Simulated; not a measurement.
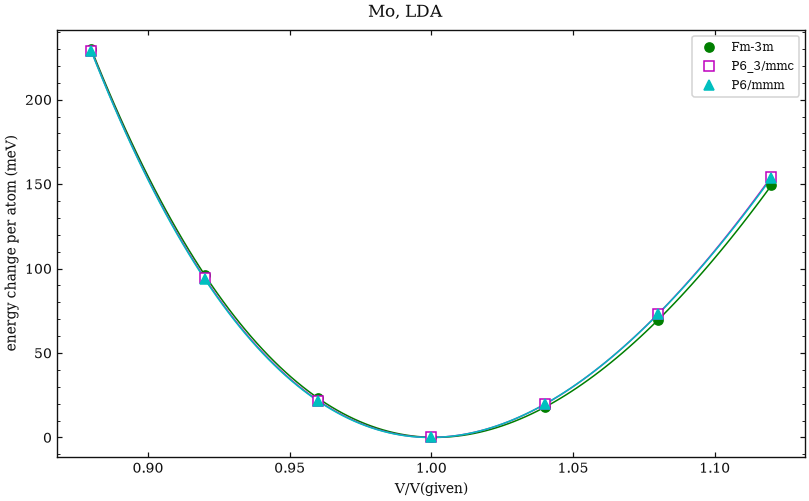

Computed with an electronic-structure code: plane-wave DFT, scalar-relativistic PAW made under PBE with cores redone for the functional, no dispersion; the given relaxed cell is scaled uniformly, energy at zero smearing counts from the unscaled cell, pressure at the given Fermi-Dirac smearing is positive in compression. Level: LDA, no spin polarisation.

wave cutoff 420 eV; smearing width 0.1 eV.

**Figure.** Energy change per atom against V/V(given), with one curve for each structure, for Mo. Each energy curve has its own zero, so the curves don't rank the structures.

Settings that differ: Fm-3m: k mesh 15×15×15; P6_3/mmc: k mesh 15×15×8; P6/mmm: k mesh 9×9×14; V(given) differs: Fm-3m 15.24 Å³/atom, P6_3/mmc 15.32 Å³/atom, P6/mmm 15.34 Å³/atom.

The fitted equilibrium volumes, smallest first, are Fm-3m 15.26, P6_3/mmc 15.32, P6/mmm 15.34 Å³/atom. The fitted bulk moduli, smallest first, are Fm-3m 267, P6/mmm 269, P6_3/mmc 270 GPa.

Timing: 21 timed runs behind this took 0.71 to 3.8 s of wall time each (median 1.8 s), on 2 threads of Arm Neoverse N1 or Arm Neoverse V1 (where recorded). Some hosts were shared, and the program was a development build.
